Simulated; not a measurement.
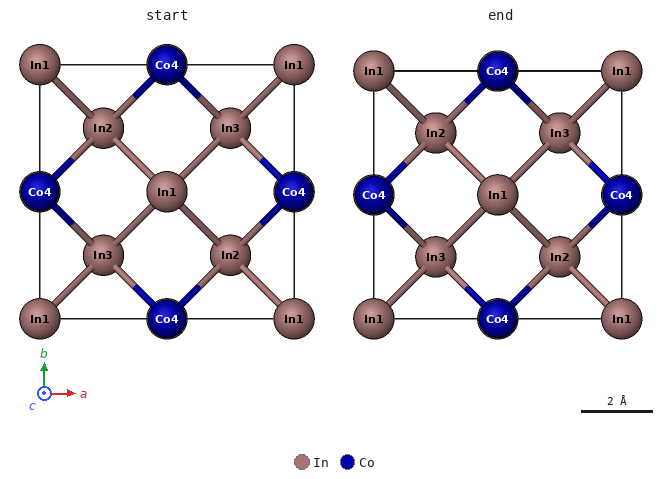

The structure of solid In3Co (a generated structure, set up in Fm-3m) (coarse preliminary run) before (left) and after (right) a relaxation, at one scale.

A ball-and-stick model of the conventional cell (4 times the calculation's cell), seen along the c axis. Lengths and directions refer to the drawn axes.

Method: DFT PBE, scalar-relativistic, plane waves, PAW. (plane-wave cutoff 420 eV; k-point mesh 4 × 4 × 4; occupations gaussian; smearing width 0.1 eV; collinear spin; cell and atoms relaxed; force threshold 0.04 eV/Å; at most 70 steps)

Summarise the run.

After 1 accepted move (2 points after the start) the energy has fallen by 76.6 meV per cell of the calculation. All forces vanish by symmetry, so only the cell relaxes. The pressure goes from −3.09 to −0.35 GPa. The SCF was repeated once at an unchanged geometry on a basis and grid sized afresh for the cell, which shifted the energy by 2.3 meV per cell of the calculation at most. The atoms keep their places relative to the cell (all moves are under 0.005 Å). The drawn cell changes as follows: a = b = c 7.235 → 7.054 Å (−2.5 %); the volume changes by −7.3 %. Near-neighbour distances that change, for instance: In1–In2 3.133 → 3.055 Å, In2–Co4 3.133 → 3.055 Å. The space group stays Fm-3m (No. 225).

Time and hardware: the PBE cell relaxation behind this (4 atoms in its input) took 61 s on one thread of Intel Xeon at 2.5 GHz (Skylake/Cascade Lake), with a peak memory of 0.42 GiB. Command: `dft run input.yaml --threads 1 --pin off --max-ram 2560MiB --backend cpu --events-out ev --progress --plain --runs-dir out`. The host was shared, and the program was a development build.
